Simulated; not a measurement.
**SnSeS: density, localisation and related maps**

Input

```
crystal:
  lattice:
    - [6.4830973405, 0.0, 0.0486758093]
    - [0.0, 3.7535506353, 0.0]
    - [0.0159036194, 0.0, 6.9144804304]
  atoms:
    - { symbol: Sn, position: [0.7535703999, 0.75, 1.0001463124] }
    - { symbol: Sn, position: [0.2464296001, 0.25, -0.0001463124] }
    - { symbol: Se, position: [0.5853979349, 0.25, 0.7683785174] }
    - { symbol: Se, position: [0.4146020651, 0.75, 0.2316214826] }
    - { symbol: S, position: [0.9150201886, 0.25, 0.2080908819] }
    - { symbol: S, position: [0.0849798114, 0.75, 0.7919091181] }
basis:
  ecutwfc: 420
kpoints:
  mp_grid: { grid: [4, 8, 4] }
hamiltonian:
  xc: pbe
scf:
  occupations: { method: gaussian, width: 0.02 }
output:
  forces: true
  stress: true
  eigenvalues: true
  write_density: true
  write_potential: true
  elf: true
  volumetric_format: npy
relax:
  adjacent_minimum: "off"
  f_tol: 0.01
  max_steps: 30
  cell: { stress_tol: 0.1, fix: [volume] }
```

Run with:

```sh
dft run input.yaml --threads 1 --pin off --max-ram 2560MiB --backend cpu --events-out ev --progress --plain --runs-dir out
```

Below, planes, directions and counts refer to the conventional cell (a = 6.55 Å, b = 3.79 Å, c = 6.78 Å, α = 90.00°, β = 90.72°, γ = 90.00°).

The fields are those of the run's last geometry, not of the input's.

Space group P2₁/m; a generated structure, not necessarily the stable one; changed on purpose from its base cell (volume × 0.97, shape and atoms relaxed).

All numbers below come from DFT PBE, scalar-relativistic, plane waves, PAW.

The density is the valence pseudo-density of a PAW calculation; it isn't the true density close to the nuclei.

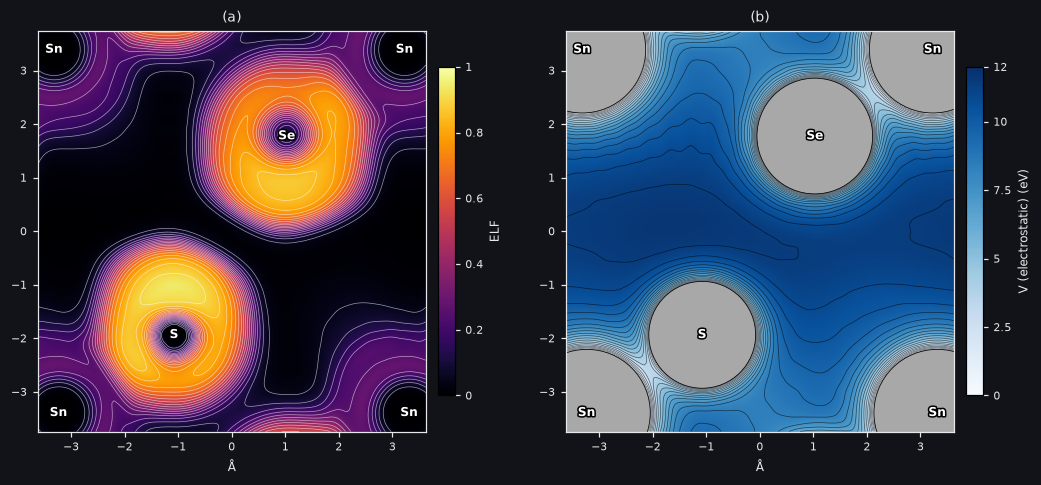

Figure 1. (a) electron localisation function; (b) electrostatic potential energy of an electron on the (010) plane of the conventional cell. Grey discs cover the atomic cores in the potential map.

### Interpret the plot.

- The plane passes through Sn, Se and S nuclei.
- Sn–S (2.60 Å): the ELF peaks at about 0.85 in the valence shell of S, 0.8 Å from its nucleus, and is about 0.55 at the midpoint.
- Sn–Se (2.73 Å): the ELF is about 0.60 at the midpoint.
- The ELF also peaks beside S and Se, away from the bonds: lone-pair regions.
- Outside the cores the potential energy rises away from the atoms and is highest about 2.2 Å from the nearest atoms; its zero is arbitrary.

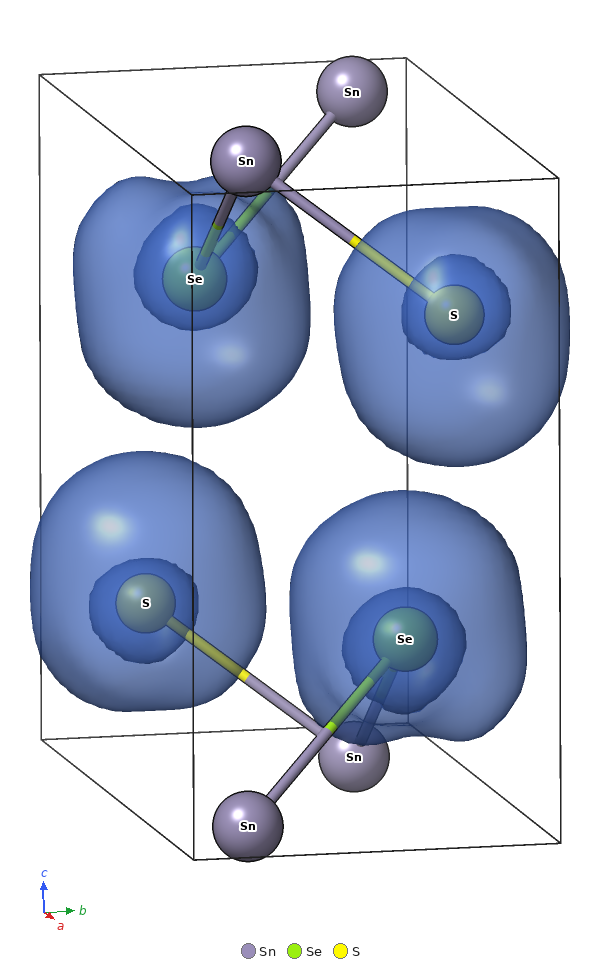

Figure 2. Isosurface of the electron localisation function at 0.7 (blue), seen slightly off an axis. Core shells and regions of very low density are left out. Sticks mark near contacts.

### What do the ELF domains correspond to?

The surface consists of two regions wrapped around S (the valence shell of each) and two regions wrapped around Se (the valence shell of each), counted in one cell of 6 atoms. Regions shared between cells count once.

### Does the calculation make it a metal, or give it a gap?

It is gapped, with a Kohn–Sham gap of 0.84 eV on the k-point mesh (the band edges may lie off the mesh, which would make the gap smaller).

The PBE fixed-volume relaxation behind this (6 atoms in its input) needed 4.1 min of wall time on one thread of Intel Xeon at 2.5 GHz (Skylake/Cascade Lake), with a peak memory of 0.64 GiB. The host was shared with other jobs. The program was a development build.
